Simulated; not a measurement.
## PaC: single-point calculation

- system: PaC (Fm-3m, 2 atoms in the cell)
- method: DFT PBEsol, scalar-relativistic, plane waves, PAW, spin-polarised

The structure was built on a prototype by a generator; it need not be a known phase. It belongs to a series of runs on one base structure; here: volume 19.000 Å³/atom. Figures and captions count atoms from 1; the log counts them from 0 in places.

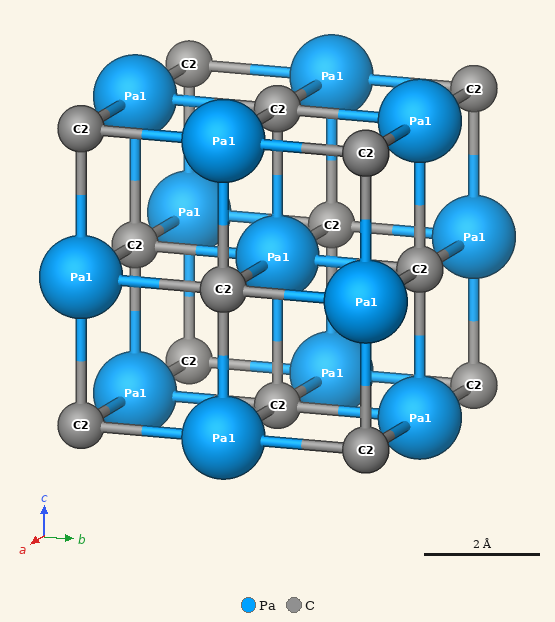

Figure 1. The structure as given in the input (ball-and-stick view of the cell 4 times as large as that of the calculation, set on its symmetry axes, seen slightly off an axis; atoms are numbered from 1 in the order of the input).

### Key numbers

| quantity | value |
| --- | --- |
| outcome | converged |
| space group (tolerance 0.01 Å) | Fm-3m (225) |
| electrons treated | 17 |
| free energy | −13713.9594 eV |
| Fermi energy | 14.095 eV |
| gap on the k-point mesh | none (metallic) |
| net moment of the cell | 0.00 μB |
| integrated absolute moment | 0.00 μB |
| pressure | −24.61 GPa |
| largest force (length of the vector) | under 0.001 eV/Å |
| hardware | 4 threads of an Arm (aarch64) CPU, shared host |
| wall time | 2.5 s (CPU time 6.4 s) |
| peak memory | 0.41 GiB |

The program warns: some starting moments were not kept. Spin–orbit coupling is left out, which matters for Pa. The cell is under a tension of 25 GPa at this level, so it is not at its equilibrium volume.

### The input
```yaml
crystal:
  lattice:
    - [0.0, 2.6684016487, 2.6684016487]
    - [2.6684016487, 0.0, 2.6684016487]
    - [2.6684016487, 2.6684016487, 0.0]
  atoms:
    - { symbol: Pa, position: [0.5, 0.5, 0.5], spin: 0.05 }
    - { symbol: C, position: [0.0, 0.0, 0.0] }
basis:
  ecutwfc: 420
  ecutrho_ratio: 4
kpoints:
  mp_grid: { grid: [6, 6, 6] }
hamiltonian:
  xc: pbesol
scf:
  occupations: { method: gaussian, width: 0.05 }
output:
  forces: true
  stress: true
  eigenvalues: true
  populations: true
magnetization:
  spin_polarized: true
```

Command:
```bash
dft run input.yaml --threads 4 --pin off --max-ram 4096MiB --backend cpu --events-out ev --progress --plain --runs-dir out
```

### What the program printed
```
Warning: where an SCF of this run starts from atoms to list the orders of its open shells, Pa (site 0, from 0) starts with 1.24 μB on its 5f shell, in the place of the 0.05 μB that the deck gives it: an open f shell starts with all that it can hold by Hund's first rule. To start from spheres of the given moment, type scf.initial_density.shell_occupations: []
Pa: projections on atomic orbitals take those of the free atom [Xe 4f14 5d10] 5f2 6s2 6p6 6d1 7s2, of charge +0.00 (hamiltonian.pseudopotentials.projection_atoms); the dataset's partial waves leave at most 6.5e-5 of an orbital's norm unspanned inside its sphere
band count auto-derived: 18 (N_el = 17.0; filled up to band 9; 13 by the electrons, moments and atoms)
Engine: dft, aarch64-unknown-linux-gnu
Pseudopotentials: kind: paw
Pseudopotential: Pa, paw, valence charge 13, recommended cutoff 420 eV (normal), Pa.paw
Pseudopotential: C, paw, valence charge 4, recommended cutoff 420 eV (normal), C.paw
Functional definition: PBEsol
  exchange = pbesol_x
  correlation = pbesol_c
Crystal: 2 atoms, lattice volume = 38.000 Å³
Basis set: ecut = 420 eV, 725 PW (Γ), exchange–correlation on 54×54×54 points (8 copies of the dense FFT grid, shifted against one another)
Bands: 18, of which v1, the nominal top of the filled ones, is band 9 counted from 1 (8 counted from 0)
Symmetry: 48 space group operations
Space group: Fm-3m (ITA 225), of the structure as read, at distance tolerance 3.4e-5 Å
Magnetic group: BNS 225.116 (UNI 1618), of the structure as read, at distance tolerance 3.4e-5 Å
k-points: 16 of 216
Non-local potential: Pa, projectors of the file, l = 0: 3, l = 1: 2, l = 2: 2, l = 3: 3
Non-local potential: C, projectors of the file, l = 0: 2, l = 1: 2, l = 2: 1
PAW form: soft (Blöchl's): semilocal exchange-correlation on the pseudo side does not see the compensation charge
PAW frozen core: Pa, regenerated for the run's functional, and the local potential with it (the file was generated under x = pbe(κ = 0.804, μ = 0.2195149727645171), c = pbe(β = 0.06672455060314922))
PAW frozen core: C, regenerated for the run's functional, and the local potential with it (the file was generated under x = pbe(κ = 0.804, μ = 0.2195149727645171), c = pbe(β = 0.06672455060314922))
PAW one-centre angular grid: Pa, 590 points (default); XC on 64 Gauss nodes
PAW one-centre angular grid: C, 110 points (default); XC on 64 Gauss nodes
Initial density: superposition of atomic densities (chi_scale 0.1, normalization cell, long waves kept (reshape's long-wave potential 0.00 eV rms))
Starting moments: Σ|m| = 0.05 μB on 1 of 2 sites
Initial wavefunctions: pseudopotential atomic-orbital guess
Functional: x = pbesol(κ = 0.804, μ = 0.12345679012345678), c = pbesol(β = 0.046)
SCF iter   1: F=—  HF=-13714.503505 eV  |F-HF|=—  |Δ(HF+E_count)|=         —  Δρ=6.92e-2 (↑6.92e-2 ↓3.91e-2)  dr2=2.98e0  dr2_m=7.28e-1  M=0.105 μB ∫|m|=0.167 μB  β_m=0.30  ethr=3.10e-3  ⟨swp⟩=5.9  Hψ=2649  notcnv=0
Mixer restart at iter 1: flushing history
preconditioner: auto → Kerker (q_TF=auto, 2.386 Å⁻¹)  [metal: Δε(μ)=0.040 eV  Ē_g=11.365 eV  σ=0.050 eV  W_gap=0.42  n_scr=14 (ndim 8)  ℏωp=23.3 eV  f_vac=0.000  D(μ)=1.52/eV (n_scr^D=14)]
spin=Collinear: Kerker preconditioning applied to the charge; magnetization (m = ρ↑ − ρ↓) channel mixes plain (no charge-response kernel on spin).
SCF iter   2: F=—  HF=-13714.176220 eV  |F-HF|=—  |Δ(HF+E_count)|=   3.27e-1  Δρ=4.75e-2 (↑4.75e-2 ↓2.50e-2)  dr2=1.03e0  dr2_m=3.65e-1  M=0.101 μB ∫|m|=0.153 μB  β_m=0.56  ethr=3.10e-3  ⟨swp⟩=2.0  Hψ=1055  notcnv=0  defer=75
preconditioner: auto → none  [insulator: Δε(μ)=0.069 eV  Ē_g=11.424 eV  σ=0.050 eV  W_gap=0.67  n_scr=14 (ndim 8)  ℏωp=23.3 eV  f_vac=0.000  D(μ)=1.36/eV (n_scr^D=14)  ε∞_Penn≈5.2]
SCF iter   3: F=—  HF=-13713.982078 eV  |F-HF|=—  |Δ(HF+E_count)|=   1.94e-1  Δρ=9.71e-3 (↑9.71e-3 ↓6.90e-3)  dr2=1.12e-1  dr2_m=1.08e-2  M=0.075 μB ∫|m|=0.104 μB  β_m=0.54  ethr=3.10e-3  ⟨swp⟩=2.6  Hψ=1068  notcnv=0  defer=75
SCF iter   4: F=—  HF=-13713.952381 eV  |F-HF|=—  |Δ(HF+E_count)|=   2.97e-2  Δρ=2.13e-3 (↑1.22e-3 ↓2.13e-3)  dr2=4.00e-3  dr2_m=1.70e-4  M=0.050 μB ∫|m|=0.070 μB  β_m=0.66  ethr=6.57e-4  ⟨swp⟩=2.0  Hψ=978  notcnv=0  defer=82
SCF iter   5: F=—  HF=-13713.957196 eV  |F-HF|=—  |Δ(HF+E_count)|=   4.82e-3  Δρ=6.54e-4 (↑6.51e-4 ↓6.54e-4)  dr2=2.08e-4  dr2_m=1.06e-4  M=0.037 μB ∫|m|=0.049 μB  β_m=0.76  ethr=2.35e-5  ⟨swp⟩=2.0  Hψ=1089  notcnv=0  defer=82
SCF iter   6: F=—  HF=-13713.958516 eV  |F-HF|=—  |Δ(HF+E_count)|=   1.32e-3  Δρ=6.69e-4 (↑1.56e-4 ↓6.69e-4)  dr2=2.59e-4  dr2_m=4.19e-5  M=0.025 μB ∫|m|=0.032 μB  β_m=0.88  ethr=1.22e-6  ⟨swp⟩=1.9  Hψ=734  notcnv=0  defer=82
SCF iter   7: F=—  HF=-13713.959416 eV  |F-HF|=—  |Δ(HF+E_count)|=   9.00e-4  Δρ=2.01e-4 (↑2.01e-4 ↓1.31e-4)  dr2=1.68e-5  dr2_m=5.38e-6  M=0.009 μB ∫|m|=0.010 μB  β_m=0.80  ethr=1.22e-6  ⟨swp⟩=2.0  Hψ=1073  notcnv=0  defer=82
SCF iter   8: F=—  HF=-13713.959416 eV  |F-HF|=—  |Δ(HF+E_count)|=   3.14e-7  Δρ=1.07e-4 (↑8.59e-5 ↓1.07e-4)  dr2=1.41e-6  dr2_m=3.05e-6  M=0.007 μB ∫|m|=0.008 μB  β_m=0.90  ethr=9.90e-8  ⟨swp⟩=2.0  Hψ=843  notcnv=0  defer=82
SCF iter   9: F=—  HF=-13713.959416 eV  |F-HF|=—  |Δ(HF+E_count)|=   3.94e-7  Δρ=5.14e-5 (↑5.14e-5 ↓1.82e-5)  dr2=1.29e-6  dr2_m=3.12e-7  M=0.002 μB ∫|m|=0.003 μB  β_m=0.95  ethr=8.30e-9  ⟨swp⟩=2.0  Hψ=853  notcnv=0  defer=82
SCF iter  10: F=—  HF=-13713.959420 eV  |F-HF|=—  |Δ(HF+E_count)|=   3.68e-6  Δρ=5.59e-6 (↑5.59e-6 ↓4.59e-6)  dr2=1.71e-9  dr2_m=8.77e-9  M=0.000 μB ∫|m|=0.001 μB  β_m=0.97  ethr=7.57e-9  ⟨swp⟩=2.0  Hψ=849  notcnv=0  defer=82
SCF iter  11: F=—  HF=-13713.959420 eV  |F-HF|=—  |Δ(HF+E_count)|=   8.45e-9  Δρ=3.13e-6 (↑3.13e-6 ↓6.93e-7)  dr2=7.25e-9  dr2_m=7.39e-10  M=0.000 μB ∫|m|=0.000 μB  β_m=0.99  ethr=1.01e-11  ⟨swp⟩=2.3  Hψ=863  notcnv=0  defer=82
iter 12 did not close the SCF: its close was put off for a magnetic moment that had not settled (scf_convergence_deferred on its scf_iter line)
SCF iter  12: F=-13713.959420 eV  HF=-13713.959420 eV  |F-HF|=3.64e-12  |Δ(HF+E_count)|=   1.32e-8  Δρ=2.90e-7 (↑2.20e-7 ↓2.90e-7)  dr2=2.32e-11  dr2_m=1.84e-11  M=-0.000 μB ∫|m|=0.000 μB  β_m=0.94  ethr=1.01e-11  ⟨swp⟩=6.7  Hψ=2510  notcnv=0
SCF iter  13: F=-13713.959420 eV  HF=-13713.959420 eV  |F-HF|=1.93e-10  |Δ(HF+E_count)|=  8.55e-11  Δρ=3.75e-7 (↑3.75e-7 ↓2.78e-7)  dr2=2.37e-10  dr2_m=1.36e-12  M=-0.000 μB ∫|m|=0.000 μB  ethr=1.00e-12  ⟨swp⟩=1.0  Hψ=1551  notcnv=0
SCF 1 converged in 13 iterations: F = -13713.959420 eV  dr2 = 2.37e-10
  greatest PAW one-centre occupation: 0.985 electrons in one spin orbital (limit 2), on the Pa atom at site 0 (counted from 0), in its partial waves of l = 0
```

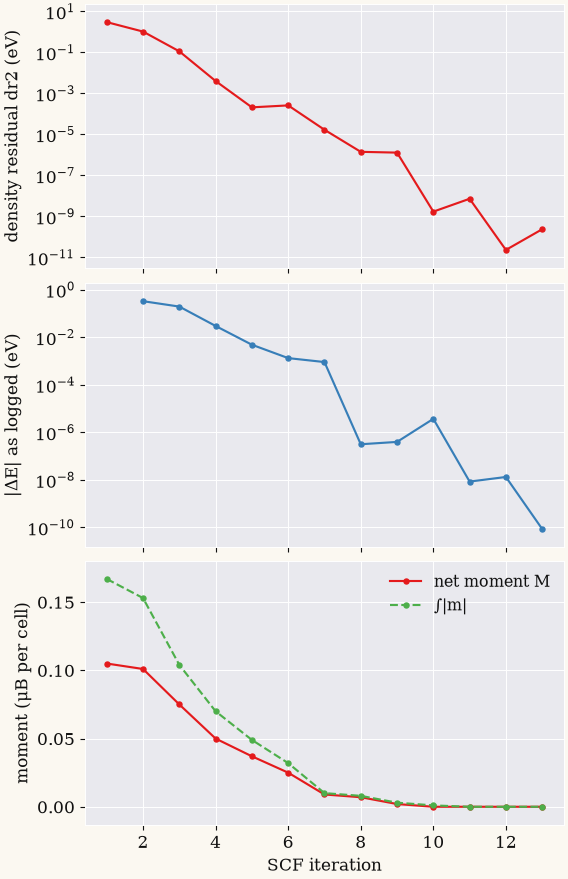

Figure 2. Convergence of the self-consistent field: density residual dr2, size of the energy change and magnetic moment against the SCF iteration. The residual falls unevenly and jumps up by a factor of two or more 2 times on the way down. The net moment goes from 0.1 to 0.0 μB per cell, and ∫|m| falls to zero.

```
WARN: the starting moments were not kept: the SCF closed with an absolute magnetisation of 9.5e-6 μB, where they sum to 0.05 μB in size (1 site). That is at most 0.1 of that sum. Measured as dr2_m measures the in/out step, that magnetisation stands 2.2e-11 eV from none, at or under the dr2_threshold of 1.0e-7 eV: it is no larger than a step whose dr2_m would equal this threshold. The system may hold no moment; this SCF shows only that its start led to no more than that. To try another start: raise the starting moments (crystal.atoms[].spin, magnetization.per_species, magnetization.initial_magnetization, or on a non-collinear deck that types none of these the spinor_matrix: blocks that start its atoms; where the total moment is fixed, keep their sum and leave initial_magnetization as it is; typed ones take the place of any that the run laid by itself, positive ones on a crystal's lanthanoids without a Hubbard term where scf.initial_density.shell_occupations: [] is typed) or, if the notice of its spin-set hold's release reads "site moments contracting" or "site moments show no strong build", lengthen the hold (scf.mixing.spin_hold: { on: { confirm: 4 } }). Each may lead to a state that holds a moment. A second SCF, from the converged charge density, with the starting moments and any scf.initial_density.shell_occupations laid on it anew, would have followed, and was not run: the deck does not ask for one (magnetization.retry_lost_moments is false, the default). To let it run, set magnetization.retry_lost_moments: true and run the deck again, where that key's refused combinations let it; where memory then withholds it, that run's warning says so.
SCF converged after 13 iterations
Magnetization: -0.0000 μB (8.5000 up, 8.5000 down)
Absolute magnetization: 0.0000 μB (∫|ρ↑−ρ↓|, with the PAW one-centre terms)
Spin contamination: 0.0000 ħ² per cell (⟨S²⟩ above its minimum at these occupations)
Per-site moments (μB) at R_I (Å): [(-5.551757143141908e-6, 1.10071568008875), (5.477988193612719e-7, 1.10071568008875)]
Free energy (F): -13713.959420 eV
Harris-Foulkes:  -13713.959420 eV  (|F-HF|=1.93e-10)
Internal energy: -13713.956018 eV  (E = F + TS)
E sigma→0 (E₀):  -13713.957719 eV
Entropy (-TS):   -0.003402 eV (-1.701 meV/atom)
Fermi energy:    14.095167 eV
--- Per-component energies (eV) ---
  E_band       = 18.181693
  E_kinetic    = 325.669001
  E_local      = -426.436293  (includes V_loc(G=0)·N_el)
  E_nonlocal   = 212.025089
  E_hartree    = 123.266927
  E_xc         = -279.822193
  E_vxc        = -235.314011  (∫ρ·V_xc dr)
  E_paw        = -12371.645555  (= ΣΔE_a)
  E_vpaw       = -104.295704  (= ΣTr[D̂ρ^β])
  E_aug_tail   = 0.000010  (compensation charges beyond the density's cutoff)
  E_ewald      = -1297.191865
  E_core_change = 0.178863  (= ΣΔE_core)
  E_smearing   = -0.003402  (= −TS)
  E_closure    = -0.000000  (closes the sum)
  Σ components = -13713.959420   (vs F -13713.959420, Δ=0.00e0)
--- Forces (eV/Å), atoms counted from 1 ---
  atom   1  Pa     0.00000000     0.00000000     0.00000000
  atom   2  C     -0.00000000     0.00000000     0.00000000
  max |Σ_I F_I| component: 2.62e-29 eV/Å
--- Stress (GPa, compression-positive) ---
      -24.611632      -0.000000       0.000000
        0.000000     -24.611632       0.000000
        0.000000      -0.000000     -24.611632
  P = ⅓ Tr σ = -24.6116 GPa (-246.116 kbar)
--- Band table (eV; the first three rows and the last of 32) ---
  k-point 0 ↑: bands = ["-27.8210", "-3.5545", "-3.5545", "-3.5545", "4.1792", "12.8576", "12.8576", "12.8576", "14.2598", "15.5798", "15.5798", "15.5798", "15.6684", "15.6684", "15.6684", "17.7621", "17.7621", "17.8739"]
  k-point 1 ↑: bands = ["-27.7998", "-3.9882", "-3.5878", "-3.5878", "4.8435", "12.0622", "12.5697", "12.5697", "14.0746", "15.0854", "15.0854", "15.6202", "15.6764", "16.0050", "16.0050", "17.0972", "17.0972", "17.8278"]
  k-point 2 ↑: bands = ["-27.7571", "-4.7183", "-3.6533", "-3.6533", "6.1206", "10.6045", "12.0206", "12.0206", "14.3073", "14.8472", "14.8472", "15.5534", "15.5534", "15.6068", "15.6925", "18.5007", "18.5007", "18.6363"]
  k-point 15 ↓: bands = ["-27.7073", "-4.6030", "-4.2357", "-4.1004", "5.2639", "12.0563", "12.9673", "13.6896", "13.9673", "14.7482", "15.0599", "15.1635", "15.3381", "15.4280", "16.0633", "17.7433", "19.5275", "21.0613"]
--- Löwdin populations: 2 sites ---
  site symbol       q [e]    m [muB]
     0     Pa     12.5986    -0.0000
     1      C      4.3710     0.0000
  spilling = 0.001784 (of n_electrons = 17.000000)
```

### File populations.tsv
```
# site	symbol	l	j	q_up	q_dn
# orbitals = lowdin
# n_electrons = 17.000000
# spilling = 0.001784
# projection_atom_Pa: [Xe 4f14 5d10] 5f2 6s2 6p6 6d1 7s2
0	Pa	0_6S	-	0.941109	0.941109
0	Pa	0_7S	-	0.245087	0.245087
0	Pa	1_6P	-	2.972272	2.972272
0	Pa	2_6D	-	1.431760	1.431762
0	Pa	3_5F	-	0.709078	0.709085
1	C	0_2S	-	0.636647	0.636647
1	C	1_2P	-	1.548876	1.548875
```
